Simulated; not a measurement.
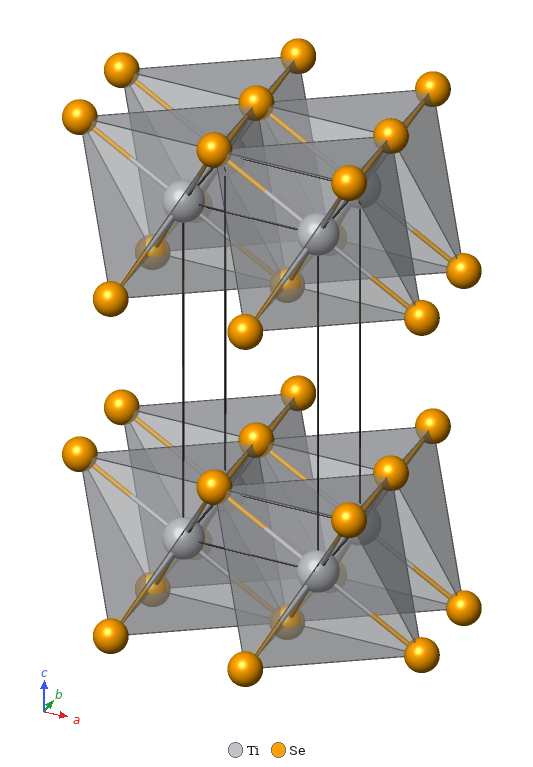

Structure drawing (polyhedral), viewed slightly off an axis. One conventional unit cell is outlined, and atoms on its boundary appear in each equivalent place. Some atoms of the next cells are drawn as well. Cell: a = 3.54 Å, b = 3.54 Å, c = 6.71 Å, α = 90.00°, β = 90.00°, γ = 120.00°.

Its origin is a structure type known for this compound. Earlier steps of the study may have refined or changed the cell and positions. It went into a calculation with the program.

**Caption:**

The stoichiometry is TiSe$_{2}$. Space group P-3m1 (No. 164), lattice primitive hexagonal. Prototype: cadmium iodide (CdI₂, 1T) type. The cell comprises 1 formula unit: 1 Ti, 2 Se. The polyhedra are TiSe6 octahedra; they share edges. The Ti atoms are each bonded to six Se in an octahedral arrangement at about 2.6 Å. About every Se there are three Ti in a trigonal pyramidal arrangement at about 2.6 Å.

All computed values are from the program, DFT PBE, scalar-relativistic, plane waves, PAW. Settings: plane-wave cutoff 420 eV, a 12×12×6 mesh of k-points, Gaussian smearing of 0.05 eV, no spin polarisation.

**Classify it as metallic or gapped, with the value.**

No gap: in this calculation bands cross the Fermi level.

**How are the electrons shared out in a Bader analysis?**

Ti +1.60 e; Se -0.80 e.

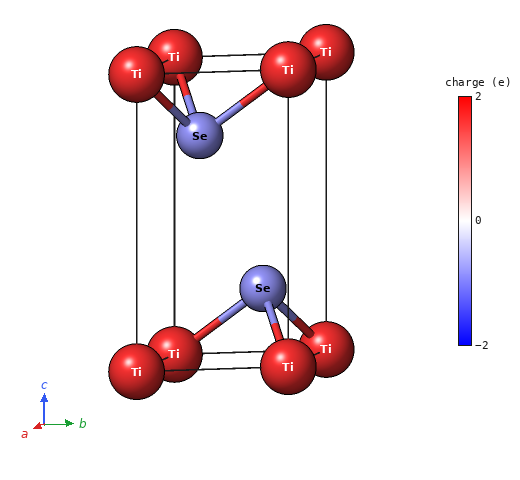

The atoms coloured by those charges. The run's cell of 3 atoms is drawn.

**Do the forces and the stress vanish for this geometry?**

Yes. All forces vanish to within 0.01 eV/Å. The pressure is 0.0 GPa, close to zero.

Timing: a run of the PBE single point behind this (3 atoms in its input) took 29 s (wall time) on 2 threads of Arm Neoverse V2, with a peak memory of 0.65 GiB. The command was `dft run input.yaml --threads 2 --pin off --max-ram 2662MiB --backend cpu --events-out ev --progress --plain --runs-dir out`. The host was shared, and the program was a development build.
